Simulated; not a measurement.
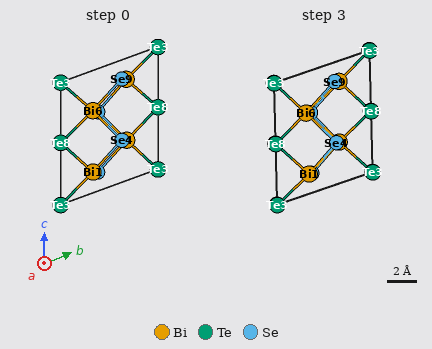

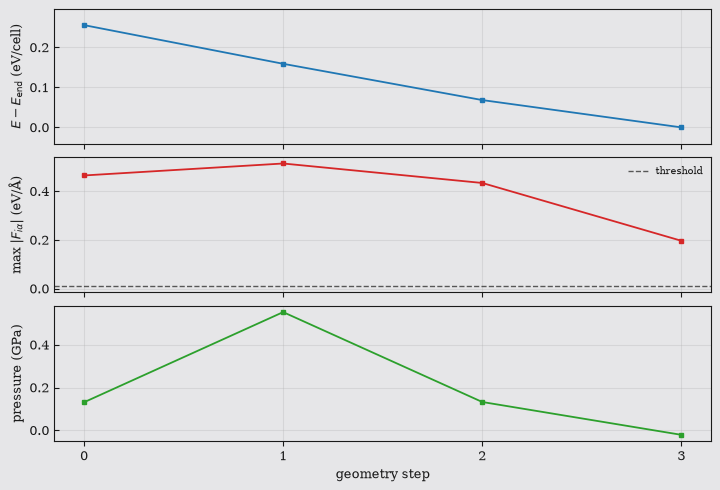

First and last geometry of a relaxation of crystalline Bi2TeSe2 (built on the Y2TeS2-71 type type), with the history of the run. The picture is a ball-and-stick view of the cell of the calculation, reduced to other axes, seen along the a axis. Lengths and directions refer to the drawn axes.

Case: shaken.

All numbers below come from an electronic-structure code, DFT, PBEsol, plane waves, PAW.

Input
```yaml
crystal:
  lattice:
    - [-2.3276682156, 2.8808653341, 6.8543849261]
    - [3.9507831971, -5.8385161493, 13.5212018468]
    - [2.3009118433, 2.8997479742, -6.870865353]
  atoms:
    - { symbol: Bi, position: [0.8383515543, 0.1700435479, 0.5086235049] }
    - { symbol: Bi, position: [0.1621674405, 0.3293811478, 0.4972202091] }
    - { symbol: Te, position: [-0.0007237196, -0.0032607638, -0.0093540381] }
    - { symbol: Se, position: [0.683136922, 0.3426353952, -0.0049170352] }
    - { symbol: Se, position: [0.3088564693, 0.1553660786, -0.0025508742] }
    - { symbol: Bi, position: [0.8271900808, 0.6718646699, 0.499072215] }
    - { symbol: Bi, position: [0.1665628378, 0.8286812687, 0.4945577319] }
    - { symbol: Te, position: [-0.0011085653, 0.5046504836, 0.0068949026] }
    - { symbol: Se, position: [0.6929291754, 0.8439452345, 0.0073435912] }
    - { symbol: Se, position: [0.3124477312, 0.6481479763, -0.0124593328] }
kpoints:
  mp_grid: { grid: [6, 6, 6] }
hamiltonian:
  xc: pbesol
scf:
  occupations: { method: fermi_dirac, width: 0.05 }
relax:
  f_tol: 0.01
  cell: {}
  max_steps: 120
```

Command:
```bash
dft run input.yaml --threads 2 --pin off --max-ram 2211MiB --backend cpu --events-out ev --progress --plain --runs-dir out
```

> Read the history and describe the run.

The run was cut off at its time limit before it had confirmed the relaxation, so the last structure need not be the relaxed one. Te8 moves most relative to the cell: 0.18 Å roughly along +a. Largest moves by element: Te 0.18 Å, Bi 0.11 Å, Se 0.08 Å. The volume changes by −1.0 %, with a 5.781 → 5.822 Å (+0.7 %), b 7.791 → 7.633 Å (−2.0 %), c 8.556 → 8.513 Å (−0.5 %), α 71.2° → 73.8°, β 89.5° → 90.0°, γ 68.4° → 67.4°. Near-neighbour distances that change, for instance: Bi2–Te3 2.994 → 3.137 Å, Bi6–Te8 3.176 → 3.038 Å, Te3–Bi7 3.167 → 3.044 Å, Bi1–Te3 3.232 → 3.116 Å. Bond angles that change, for instance: Bi2–Te8–Bi6 178.6° → 171.2°, Bi1–Te8–Bi7 178.7° → 171.5°, Te3–Bi2–Se4 95.1° → 88.2°. The space group stays P1 (No. 1). The energy falls by 0.256 eV per cell of the calculation in 3 geometry steps. Largest force component: 0.46 eV/Å at the start, 0.2 eV/Å at the end. The pressure goes from 0.13 to −0.02 GPa. The run took 25 min on 2 threads of Arm Neoverse N1, on a shared host, peak memory 2.2 GiB.
